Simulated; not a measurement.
Input

```
crystal:
  lattice:
    - [3.6826449323, -0.0736528986, 0.0]
    - [-1.9051077475, 3.2260905138, 0.0]
    - [0.0, 0.0, 6.2117742051]
  atoms:
    - { symbol: Sr, position: [0.3413662292, 0.6672012315, -0.0122705205] }
    - { symbol: Hf, position: [0.6619806965, 0.3328798155, 0.5130531992] }
    - { symbol: "N", position: [0.3340631716, 0.6668212977, 0.4293635686] }
    - { symbol: "N", position: [0.6625899026, 0.3330976553, 0.8198537526] }
kpoints:
  mp_grid: { grid: [6, 6, 4] }
  band_path:
    path:
      - [0.0, 0.0, 0.0]
      - [0.5, 0.0, 0.0]
      - [0.3333333333, 0.3333333333, 0.0]
      - [0.0, 0.0, 0.5]
      - [0.5, 0.0, 0.5]
      - [0.3333333333, 0.3333333333, 0.5]
      - [0.333333, 0.359375, -0.5]
    npoints: 1
hamiltonian:
  xc: hse06
scf:
  occupations: { method: fixed }
  n_extra_bands: 5
output:
  forces: true
  stress: true
  eigenvalues: true
  write_density: true
  write_potential: true
  elf: true
  volumetric_format: npy
```

Command:

```sh
dft run input.yaml --threads 4 --pin off --max-ram 4608MiB --backend cpu --events-out ev --progress --plain --runs-dir out
```

Below, planes, directions and counts refer to the conventional cell (a = 3.62 Å, b = 3.68 Å, c = 6.21 Å, α = 90.00°, β = 90.00°, γ = 118.27°).

Space group P1; started from the II-IV-N2 ordering on wurtzite lattice prototype, which need not be the ambient phase; changed on purpose from its base cell (shear xy strain -4.0%).

Theory: DFT, HSE06, plane waves, PAW.

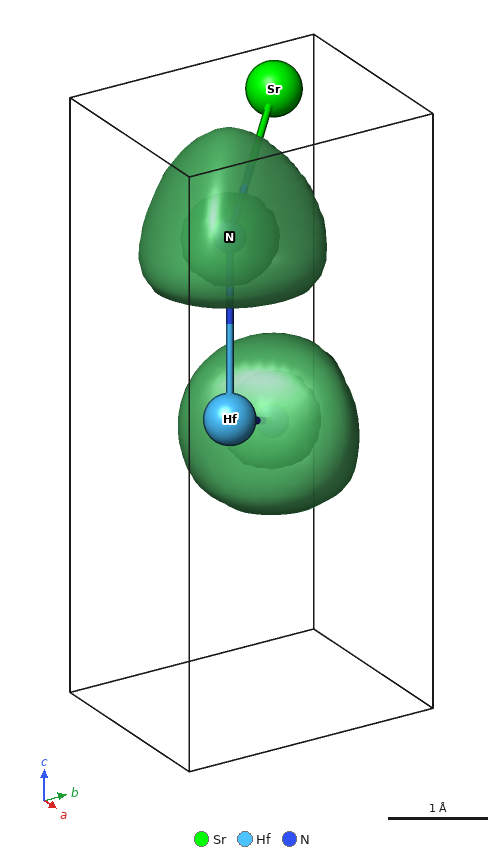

SrHfN$_{2}$. Isosurface of the ELF at 0.75 (green), seen slightly off an axis. Only the valence region is drawn (cores and ρ < 0.01 e/Å³ removed). Sticks mark near contacts.

Where are the electrons localised?

Answer. The surface consists of two regions wrapped around N (the valence shell of each), counted in one cell of 4 atoms. Regions shared between cells count once. Along the contacts the grid gives the following. Hf–N (1.91 Å): the ELF peaks at about 0.80 in the valence shell of N, 0.6 Å from its nucleus, and is about 0.35 at the midpoint. Sr–N (2.37 Å): the ELF peaks at about 0.80 in the valence shell of N, 0.7 Å from its nucleus, and drops to about 0.15 between the two atoms (a closed-shell, largely ionic contact).

The HSE06 single point behind this (4 atoms in its input) took 2.7 min (wall time) on 4 threads of Intel Xeon Platinum 8259CL (Skylake/Cascade Lake), with a peak memory of 3.3 GiB. The host was shared, and the program was a development build.
